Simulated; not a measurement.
**LaSbTe: density, localisation and related maps**

Input

```
crystal:
  lattice:
    - [2.5792420917, 1.489126116, 9.5557454221]
    - [-2.5792420917, 1.489126116, 9.5557454221]
    - [0.0, -2.9782522319, 9.5557454221]
  atoms:
    - { symbol: La, position: [0.7610949256, 0.7610949256, 0.7610949256] }
    - { symbol: La, position: [0.2389050744, 0.2389050744, 0.2389050744] }
    - { symbol: Sb, position: [0.6501047198, 0.6501047198, 0.6501047198] }
    - { symbol: Sb, position: [0.3498952802, 0.3498952802, 0.3498952802] }
    - { symbol: Te, position: [0.1225222676, 0.1225222676, 0.1225222676] }
    - { symbol: Te, position: [0.8774777324, 0.8774777324, 0.8774777324] }
kpoints:
  mp_grid: { grid: [6, 6, 6] }
hamiltonian:
  xc: r2scan
  dispersion: rvv10
scf:
  occupations: { method: fermi_dirac, width: 0.03 }
relax:
  f_tol: 0.01
  cell: {}
  max_steps: 120
output:
  write_density: true
  write_potential: true
  elf: true
  volumetric_format: npy
```

Run with:

```sh
dft run input.yaml --threads 2 --pin off --max-ram 2211MiB --backend cpu --events-out ev --progress --plain --runs-dir out
```

Below, planes, directions and counts refer to the conventional cell (a = 5.21 Å, b = 5.21 Å, c = 29.09 Å, α = 90.00°, β = 90.00°, γ = 120.00°).

The fields are those of the relaxed geometry.

Space group R-3m; a cell that goes back to a database of computed crystals (as listed there, or changed since), not necessarily the ambient phase; started from the YOF-166 prototype, which need not be the ambient phase.

Method: DFT, r2SCAN+rVV10, plane waves, PAW.

In a PAW calculation such maps are meaningful between the atoms, not at the nuclei.

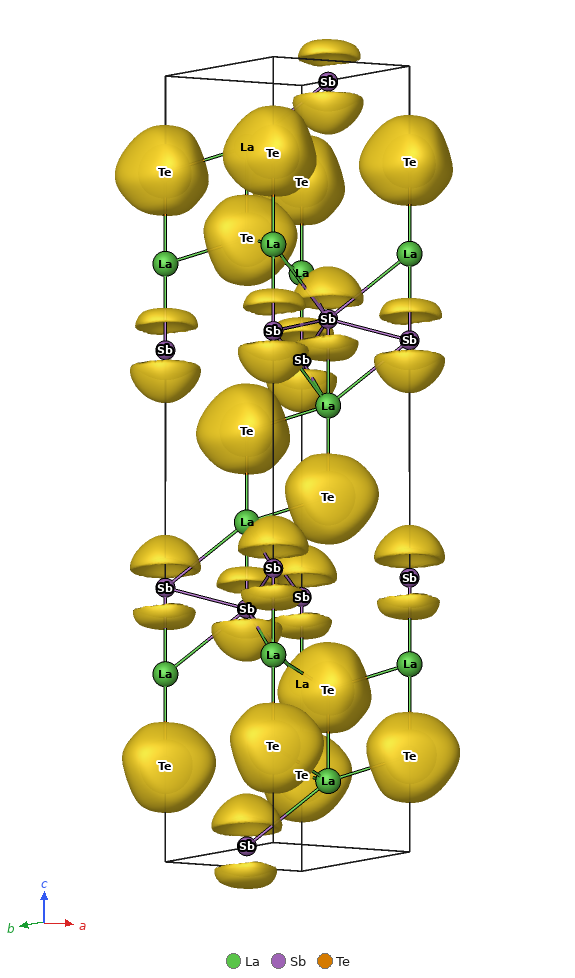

Figure 1. Isosurface of the ELF at 0.55 (yellow), seen at an oblique angle. Core shells and regions of very low density are left out. Sticks mark near contacts.

Where are the electrons localised?

The surface consists of six lobes of the valence shell of Sb pointing towards La (polar bonds), six regions wrapped around Sb (the valence shell of each) and six regions wrapped around Te (the valence shell of each), counted in one cell of 18 atoms. Regions shared between cells count once.


La–Te (3.12 Å): the ELF peaks at about 0.70 in the valence shell of Te, 1.2 Å from its nucleus, and drops to about 0.25 between the two atoms. Sb–Sb (3.14 Å): the ELF is about 0.50 at the midpoint.

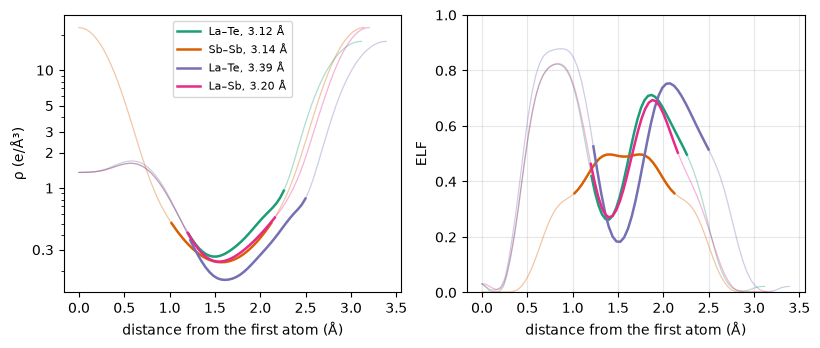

Figure 2. Valence electron density and electron localisation function along straight lines between neighbouring atoms. Thin, pale parts lie inside the atomic spheres.

What can be read from the curves?

La–Te (3.12 Å): the density is about 0.27 e/Å³ at the midpoint; the ELF peaks at about 0.70 in the valence shell of Te, 1.2 Å from its nucleus, and drops to about 0.25 between the two atoms.
Sb–Sb (3.14 Å): ρ is about 0.24 e/Å³ halfway; the ELF is about 0.50 at the midpoint.
La–Te (3.39 Å): ρ at the midpoint is about 0.17 e/Å³; the ELF peaks at about 0.75 in the valence shell of Te, 1.3 Å from its nucleus, and drops to about 0.20 between the two atoms.
La–Sb (3.20 Å): ρ is about 0.24 e/Å³ halfway; the ELF peaks at about 0.70 in the valence shell of Sb, 1.3 Å from its nucleus, and drops to about 0.25 between the two atoms.

The r2SCAN+rVV10 relaxation behind this (6 atoms in its input) took 4.6 min of wall time on 2 threads of Arm Neoverse V1, with a peak memory of 1.6 GiB. The host was shared, and the program was a development build.
